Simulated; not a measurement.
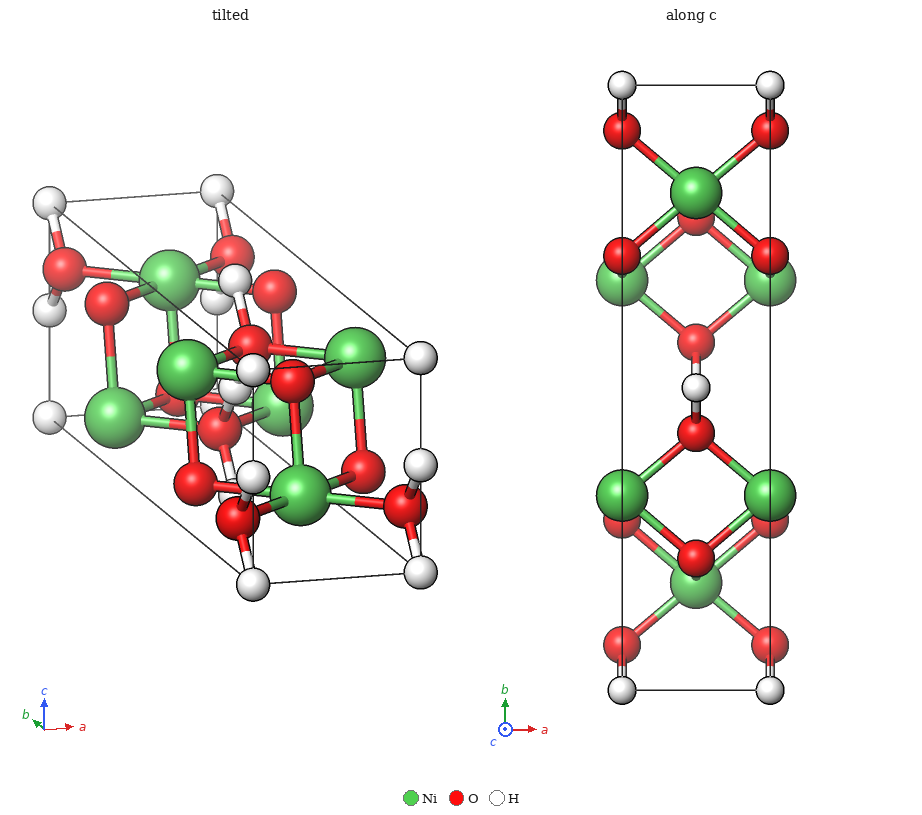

Drawn in the ball-and-stick manner and seen slightly off an axis and along the c axis. The lines enclose the conventional unit cell; boundary atoms appear with their images. Cell: a = 3.05 Å, b = 12.45 Å, c = 3.85 Å, α = 90.00°, β = 90.00°, γ = 90.00°.

The geometry is that of a generated cell, made by putting these elements into a known structure type (the compound may or may not exist in this form), without relaxation. An electronic-structure calculation with the program was run on it.

Caption:

Answer. The structure is one of NiHO2. It is base-centred orthorhombic, space group Cmcm (No. 63). The cell comprises 4 formula units: 4 Ni, 4 H, 8 O. The coordination shell of Ni holds six O at about 2.0 Å. Each H has two O in a linear arrangement at about 1.3 Å. O takes two kinds of site: 4c with four Ni at about 2.0 Å; 4c with two Ni and two H in a distorted tetrahedral arrangement (about 2.0 Å to Ni, 1.3 Å to H). The bonds build a three-dimensional framework.

Results below were computed with DFT, PAW plane waves, PBE+U; the settings were an energy cutoff of 420 eV, k-points about 0.35 Å⁻¹ apart, Fermi-Dirac smearing of 0.1 eV, U_eff = 2.05 eV on Ni d, inter-site V terms, collinear spins.

Which atoms carry magnetic moments in this run, and how do they order?

Answer. The state reached is antiferromagnetic. Sizes: Ni 0.8 μB; net moment 0.0 μB in the run's cell of 8 atoms.

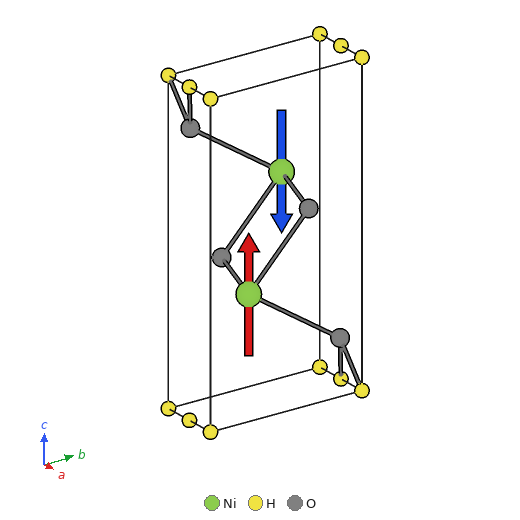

Site moments above 0.25 μB as arrows, small induced ones on non-metal atoms left out (red along the largest or up, blue against, purple across). The run's cell of 8 atoms is drawn, so axes and origin can differ from the first picture.

Classify it as metallic or gapped, with the value.

Answer. No gap: in this calculation bands cross the Fermi level.

What charge does Bader's analysis assign to each element?

Answer. Ni +1.31 e; H +0.56 e; O -1.02 to -0.85 e.

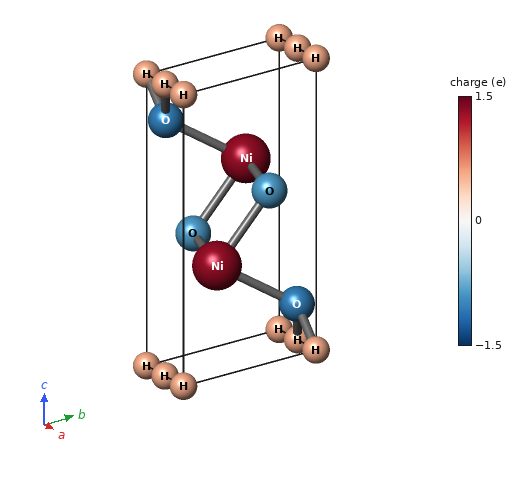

The atoms coloured by those charges. The run's cell of 8 atoms is drawn, so axes and origin can differ from the first picture.

Are forces and stress small enough to call this relaxed?

Answer. No. The largest force is 2.24 eV/Å, on O. The pressure is -12.7 GPa, so the cell would contract. The stress isn't hydrostatic: its largest component is 17.9 GPa in size.

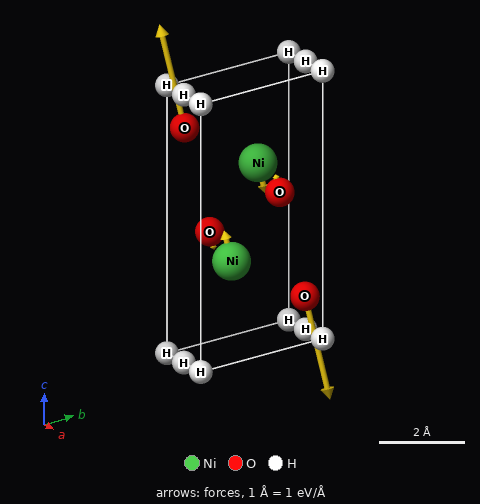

The forces as arrows. The run's cell of 8 atoms is drawn, so axes and origin can differ from the first picture.

Time and hardware: the run behind this (8 atoms in its input) needed 2 min of wall time on one thread (processor not recorded). The program was a development build.
